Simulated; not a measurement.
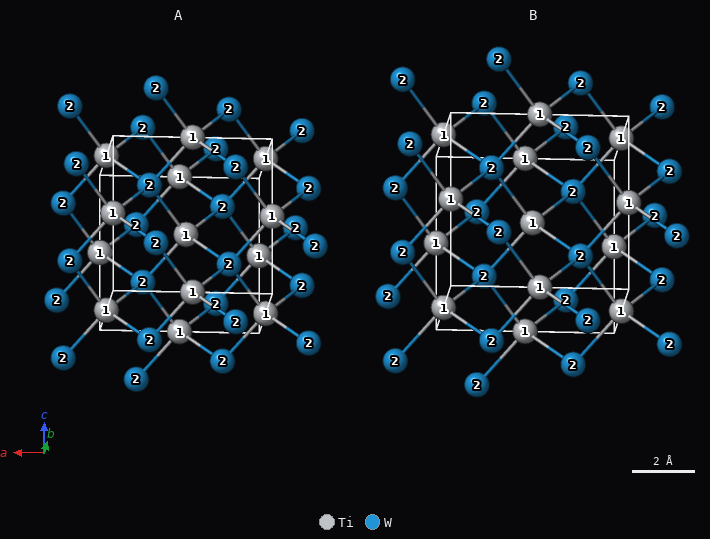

Two geometries of crystalline TiW (a generated structure, set up in F-43m) (coarse preliminary run), drawn at one scale. One is the start of a relaxation, the other its converged end. A ball-and-stick model of the conventional cell (4 times the calculation's cell), seen from a free direction. Lengths and directions refer to the drawn axes.

The calculation used DFT PBE, scalar-relativistic, plane waves, PAW. Settings: plane-wave cutoff 420 eV; k-point mesh 6 × 6 × 6; occupations gaussian; smearing width 0.1 eV; no spin polarisation; cell and atoms relaxed; force threshold 0.04 eV/Å; at most 70 steps.

Question: Which of the two is the end point?

Answer: Structure B is the relaxed one. No atom moves by more than 0.005 Å relative to the cell. The volume changes by +39.5 %, with a = b = c 5.172 → 5.780 Å (+11.7 %). Near-neighbour distances that change, for instance: Ti1–W2 2.240 → 2.503 Å. The space group stays F-43m (No. 216). The energy falls by 681 meV per atom in 5 accepted moves (7 points after the start). All forces vanish by symmetry, so only the cell relaxes. The pressure goes from 41.41 to 0.13 GPa. The SCF was repeated twice at an unchanged geometry on a basis and grid sized afresh for the cell, which shifted the energy by 9.4 meV per atom at most. Cost: 11 s on 1 thread of Intel(R) Xeon(R) Processor @ 2.70GHz (shared host), peak memory 0.35 GiB.
